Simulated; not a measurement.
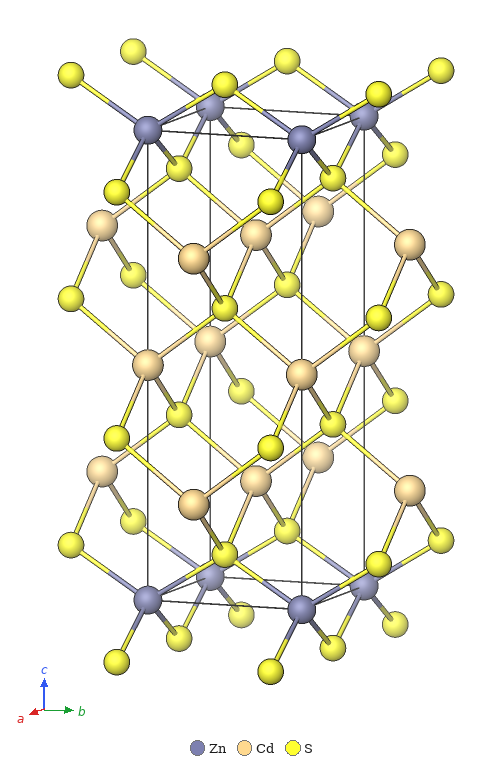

This ball-and-stick model is shown slightly off an axis. The conventional unit cell is outlined; an atom on or near a face, edge or corner is repeated at each equivalent position. Bonds that leave the box are completed with the atoms at their other ends.

ZnCd₃S₄, space group P-4m2 (No. 115), a = 4.087 Å, b = 4.087 Å, c = 11.708 Å, α = 90.00°, β = 90.00°, γ = 90.00°. The structure comes from a structure type filled with these elements by a generator (whether the compound takes this form wasn't checked). Earlier steps of the study, as a rule a relaxation of our own, may have changed the cell and positions, so they can lie some per cent off the listed ones. It was run through an electronic-structure code as a DFT input.

This one geometry was computed with an electronic-structure code (DFT, plane waves, PAW) at three levels of theory: PBEsol, r2SCAN and PBE.

**Which level gives the highest pressure at this volume, and what does that say about its equilibrium volume?**

Highest: PBE (0.0 GPa), which points to the largest equilibrium volume. Lowest, with the smallest volume: PBEsol (-3.0 GPa). Levels within 0.5 GPa of each other can't be told apart.

**How does the band gap change with the level of theory?**

PBEsol: a gap of 1.04 eV, direct; PBE: a gap of 1.17 eV, direct; r2SCAN: a gap of 1.63 eV, direct.

**Collect the results in a table.**

| level | cutoff (eV) | k-mesh of the run's cell | gap (eV) | pressure (GPa) |
| --- | --- | --- | --- | --- |
| PBEsol | 420 | 8×8×4 | 1.04 | -3.0 |
| r2SCAN | 500 | 8×8×4 | 1.63 | -1.6 |
| PBE | 420 | 8×8×4 | 1.17 | 0.0 |

Gaps are taken on the k-mesh, the band path or extra points of each run.

Wall-clock times with 8 atoms in the input: PBE single point, 99 s; PBEsol single point, 1.7 min; r2SCAN single point, 2.3 min. They ran on 4 threads of Arm Neoverse V2. Launch command: `dft run input.yaml --threads 4 --pin off --max-ram 8192MiB --backend cpu --events-out ev --progress --plain --runs-dir out`. Each time covers all that its run computed. The hosts were shared, so the times are rough. The program was a development build.
